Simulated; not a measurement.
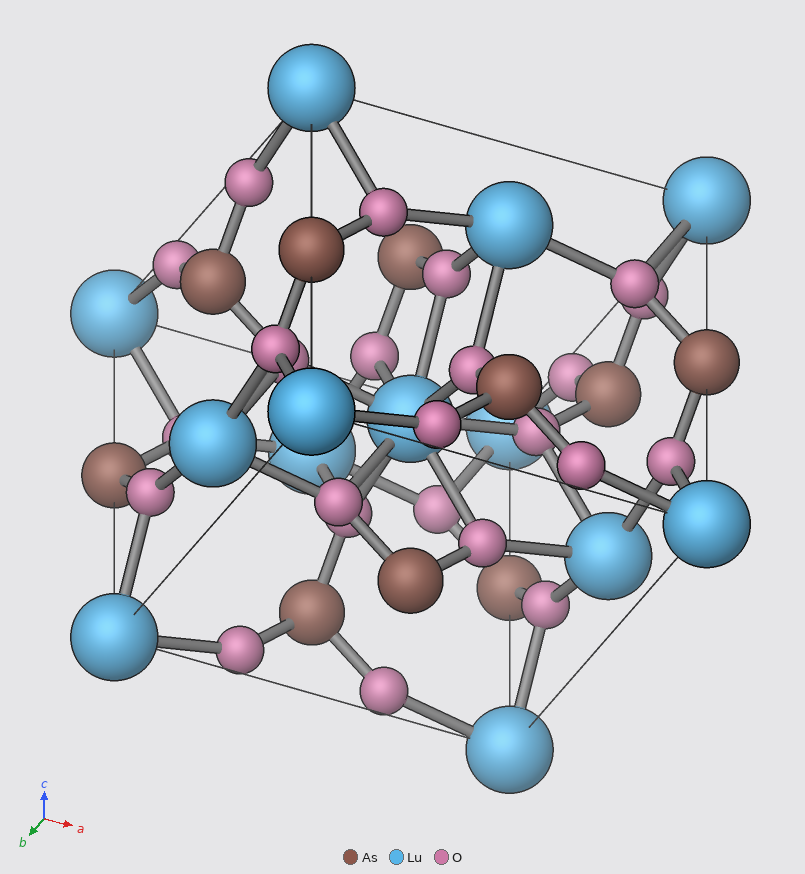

Shown here is a ball-and-stick view of the crystal, taken from a general direction. Lines trace the edges of the conventional unit cell.

Cell parameters: a = 7.050 Å, b = 7.050 Å, c = 6.290 Å, α = 90.00°, β = 90.00°, γ = 90.00°.

The composition is LuAsO$_{4}$.

**What are the crystal system and the lattice centring?**

Body-centred tetragonal.

**Which atoms are bonded to O?**

Two Lu and one As (about 2.3 to 2.4 Å to Lu, 1.7 Å to As).

**Which atoms are bonded to Lu?**

Each Lu has eight O at about 2.3 to 2.4 Å.

**Does the bonding give isolated units, chains, sheets or a framework?**

The bonds build a three-dimensional framework.

The structure comes from a structure type known for this compound. Earlier steps of the study may have refined or changed the cell and positions. An electronic-structure calculation with the program was run on it.

At this level of theory the cell isn't at rest (stretched, at -6 GPa), so its distances can differ from those at equilibrium, the more so the softer the solid.

Run time: the r2SCAN single point behind this (12 atoms in its input) took 12 s on 4 threads of Intel Xeon Gold 6455B (Sapphire Rapids), with a peak memory of 1.3 GiB. The host was shared, so the time is rough. The program was a development build.
